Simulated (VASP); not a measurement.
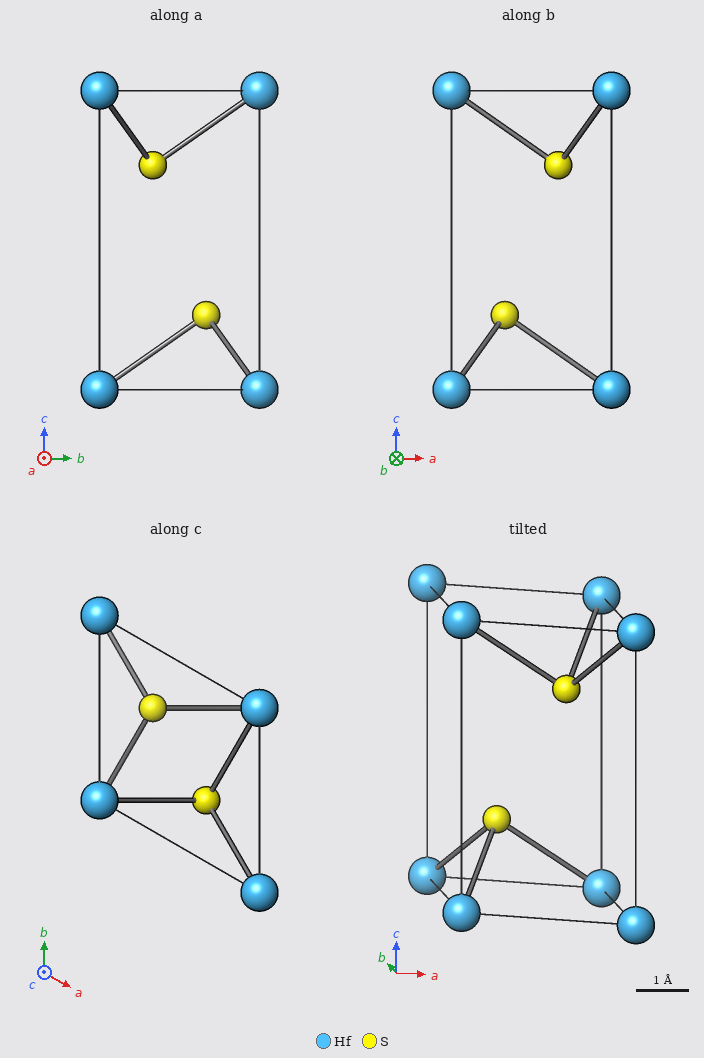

The crystal in a ball-and-stick representation, seen along the a axis, along the b axis, along the c axis and slightly off an axis. The wireframe shows the conventional unit cell.

Lattice parameters: a = 3.5940 Å, b = 3.5940 Å, c = 5.8196 Å, α = 90.000°, β = 90.000°, γ = 120.000°.

> Set out the cell and atoms as a CIF with its space group and independent sites.

```cif
data_structure
_symmetry_space_group_name_H-M 'P -3 m 1'
_symmetry_Int_Tables_number 164
_cell_length_a 3.5940
_cell_length_b 3.5940
_cell_length_c 5.8196
_cell_angle_alpha 90.000
_cell_angle_beta 90.000
_cell_angle_gamma 120.000
_cell_volume 65.10
loop_
_atom_site_label
_atom_site_type_symbol
_atom_site_symmetry_multiplicity
_atom_site_Wyckoff_symbol
_atom_site_fract_x
_atom_site_fract_y
_atom_site_fract_z
_atom_site_occupancy
Hf1 Hf 1 a 0.0000 0.0000 0.0000 1
S1 S 2 d 0.3333 0.6667 0.2494 1
```

Provenance: a structure type filled with these elements by a generator (whether the compound takes this form wasn't checked). The cell was then strained or its atoms displaced on purpose. It was run through VASP as a DFT input.

The PBE single point behind this (3 atoms in its input) needed 82 s on one MPI rank of Intel Xeon Platinum 8488C. Launch command: `mpirun -np 1 vasp_std`. The host was shared, so the time is rough.
